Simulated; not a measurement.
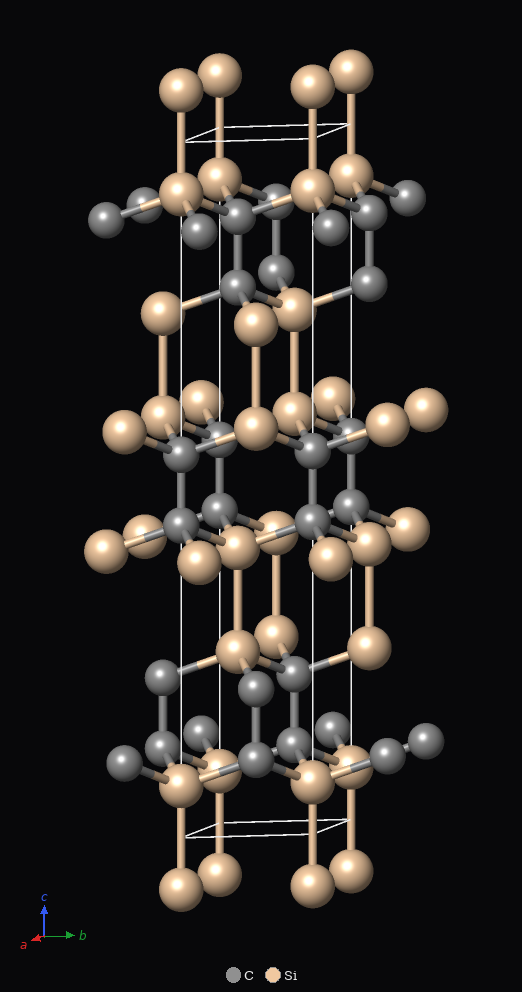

An orthographic ball-and-stick view of the structure, slightly off an axis. The wireframe shows the conventional unit cell. Periodic images bonded to atoms of the box are shown as well.

SiC, space group R-3m (No. 166), a = 3.083 Å, b = 3.083 Å, c = 15.964 Å, α = 90.00°, β = 90.00°, γ = 120.00°. The cell started as a structure type filled with these elements by a generator (whether the compound takes this form wasn't checked). Earlier steps of the study may have refined or changed the cell and positions. It went into a calculation with the program.

This one geometry was computed with an electronic-structure code (DFT, plane waves, PAW) at four levels of theory: HSE06, PBE0, r2SCAN and PBE. It was relaxed beforehand with r2SCAN.

> Which level gives the highest pressure at this volume, and what does that say about its equilibrium volume?

Highest: PBE (2.6 GPa), which points to the largest equilibrium volume. Lowest, with the smallest volume: HSE06 (-1.7 GPa) and PBE0 (-1.8 GPa). Levels within 0.5 GPa of each other can't be told apart.

> How does the band gap change with the level of theory?

PBE: a gap of 0.49 eV, indirect; r2SCAN: a gap of 0.69 eV, indirect; HSE06: a gap of 1.26 eV, indirect; PBE0: a gap of 1.97 eV, indirect.

> Collect the results in a table.

| level | cutoff (eV) | k-mesh of the run's cell | gap (eV) | pressure (GPa) |
| --- | --- | --- | --- | --- |
| HSE06 | 420 | 6×6×6 | 1.26 | -1.7 |
| PBE0 | 420 | 6×6×6 | 1.97 | -1.8 |
| r2SCAN | 500 | 10×10×10 | 0.69 | 0.0 |
| PBE | 420 | 10×10×10 | 0.49 | 2.6 |

Gaps are taken on the k-mesh, the band path or extra points of each run.

Wall time of the runs with 4 atoms in the input: PBE band structure, 2.8 s; r2SCAN single point, 4.9 s; PBE0 single point, 61 s; HSE06 single point, 65 s. They ran on 2 threads of Arm Neoverse V2. Launch command: `dft run input.yaml --threads 2 --pin off --max-ram 2211MiB --backend cpu --events-out ev --progress --plain --runs-dir out`. Each time covers all that its run computed. The hosts were shared, and the program was a development build.
